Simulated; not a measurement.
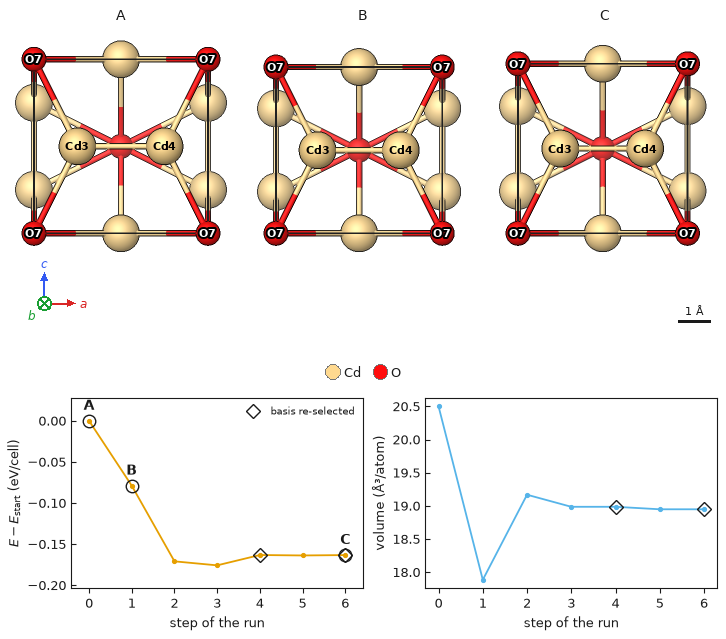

Frames of a relaxation of crystalline Cd3O (built on the A15_223 type), marked on the history of the run. The picture is a ball-and-stick view of the cell of the calculation, seen along the b axis.

Case: A15 type (Pm-3n, No. 223).

These are results of DFT PBE, scalar-relativistic, plane waves, PAW, not measurements.

Input
```yaml
crystal:
  lattice:
    - [5.4737182877, 0.0, 0.0]
    - [0.0, 5.4737182877, 0.0]
    - [0.0, 0.0, 5.4737182877]
  atoms:
    - { symbol: Cd, position: [0.0, 0.5, 0.25] }
    - { symbol: Cd, position: [0.0, 0.5, 0.75] }
    - { symbol: Cd, position: [0.25, 0.0, 0.5] }
    - { symbol: Cd, position: [0.75, 0.0, 0.5] }
    - { symbol: Cd, position: [0.5, 0.75, 0.0] }
    - { symbol: Cd, position: [0.5, 0.25, 0.0] }
    - { symbol: O, position: [0.0, 0.0, 0.0] }
    - { symbol: O, position: [0.5, 0.5, 0.5] }
basis:
  ecutwfc: 420
kpoints:
  mp_grid: { grid: [8, 8, 8] }
hamiltonian:
  xc: pbe
scf:
  occupations: { method: gaussian, width: 0.1 }
output:
  forces: true
  stress: true
  eigenvalues: true
relax:
  adjacent_minimum: "off"
  f_tol: 0.01
  max_steps: 80
  cell: { stress_tol: 0.05 }
```

Command:
```bash
dft run input.yaml --threads 1 --pin off --max-ram 2560MiB --backend cpu --events-out ev --progress --plain --runs-dir out
```

**Describe the path.**

The energy falls by 0.163 eV per cell of the calculation in 4 accepted moves (6 points after the start). All forces vanish by symmetry, so only the cell relaxes. The pressure goes from −3.87 to −0.01 GPa. The SCF was repeated twice at an unchanged geometry on a basis and grid sized afresh for the cell, which shifted the energy by 12.6 meV per cell of the calculation at most. No atom moves by more than 0.005 Å relative to the cell. Cell: a = b = c 5.474 → 5.332 Å (−2.6 %). Volume −7.6 %. Among the contacts that change: Cd1–O7 3.060 → 2.981 Å, Cd1–Cd2 2.737 → 2.666 Å. The space group stays Pm-3n (No. 223). The run took about 5 core-minutes on a shared host. Energy changes below include the shifts from bases selected anew. From step 0 to 1: volume −12.8 %, energy −78.9 meV per cell of the calculation. From step 1 to 6: volume +5.9 %, energy −84.4 meV per cell of the calculation.

```csv
step,"E − E(0), meV/atom","pressure, GPa","volume, Å³/atom",note
0,0.00,-3.87,20.500,
1,-9.86,4.27,17.886,
2,-21.36,-0.59,19.169,
3,-21.97,-0.02,18.987,
4,-20.40,-0.13,18.987,"same geometry, new basis"
5,-20.46,0.00,18.949,
6,-20.41,-0.01,18.949,"same geometry, new basis"
```
